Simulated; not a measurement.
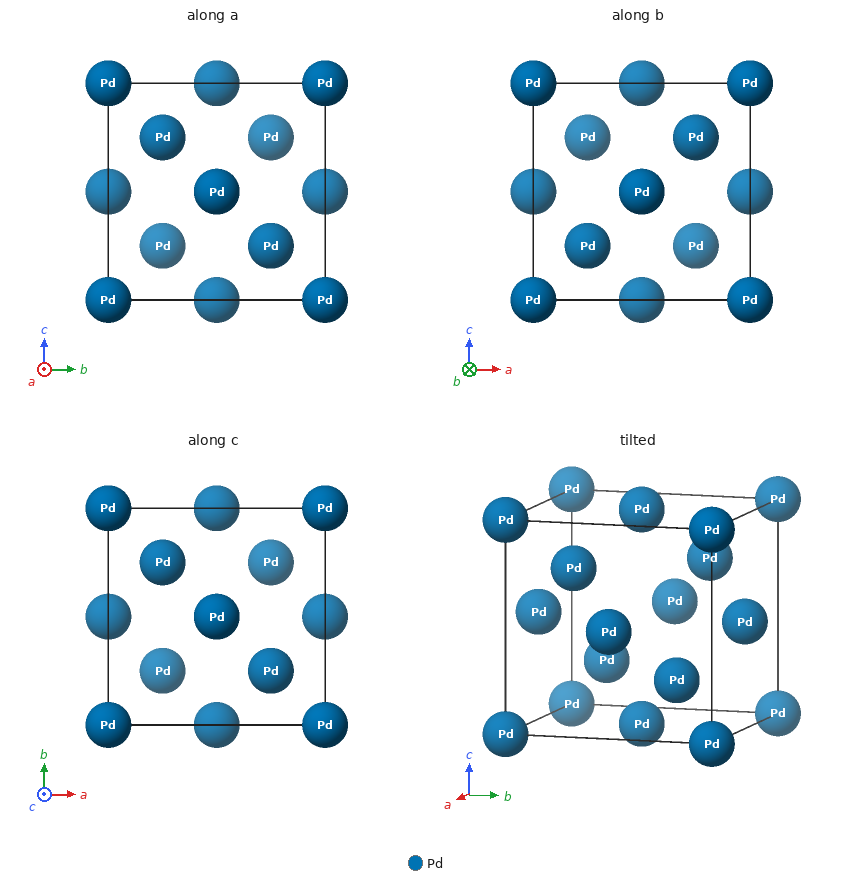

This spheres-only model is shown along the a axis, along the b axis, along the c axis and slightly off an axis. The edges of the conventional unit cell are marked.

Lattice parameters: a = 6.1581 Å, b = 6.1581 Å, c = 6.1581 Å, α = 90.000°, β = 90.000°, γ = 90.000°.

Q: From the views, write a CIF in P1 with every atom of the cell.

A:
```cif
data_structure
_symmetry_space_group_name_H-M 'P 1'
_symmetry_Int_Tables_number 1
_cell_length_a 6.1581
_cell_length_b 6.1581
_cell_length_c 6.1581
_cell_angle_alpha 90.000
_cell_angle_beta 90.000
_cell_angle_gamma 90.000
_cell_volume 233.53
loop_
_atom_site_label
_atom_site_type_symbol
_atom_site_fract_x
_atom_site_fract_y
_atom_site_fract_z
_atom_site_occupancy
Pd1 Pd 0.7500 0.7500 0.2500 1
Pd2 Pd 0.0000 0.5000 0.5000 1
Pd3 Pd 0.7500 0.2500 0.7500 1
Pd4 Pd 0.0000 0.0000 0.0000 1
Pd5 Pd 0.2500 0.7500 0.7500 1
Pd6 Pd 0.5000 0.5000 0.0000 1
Pd7 Pd 0.2500 0.2500 0.2500 1
Pd8 Pd 0.5000 0.0000 0.5000 1
```

The structure comes from a structure type filled with this element by a generator (whether the element takes this form wasn't checked). Earlier steps of the study may have refined or changed the cell and positions. A calculation with the program used it as input.

At this level of theory the cell isn't at rest (stretched, at -5 GPa), so its distances can differ from those at equilibrium, the more so the softer the solid.

Timing: the BLYP equation of state behind this (2 atoms in its input) took 4.6 s of wall time on 2 threads (processor not recorded). The program was a development build.
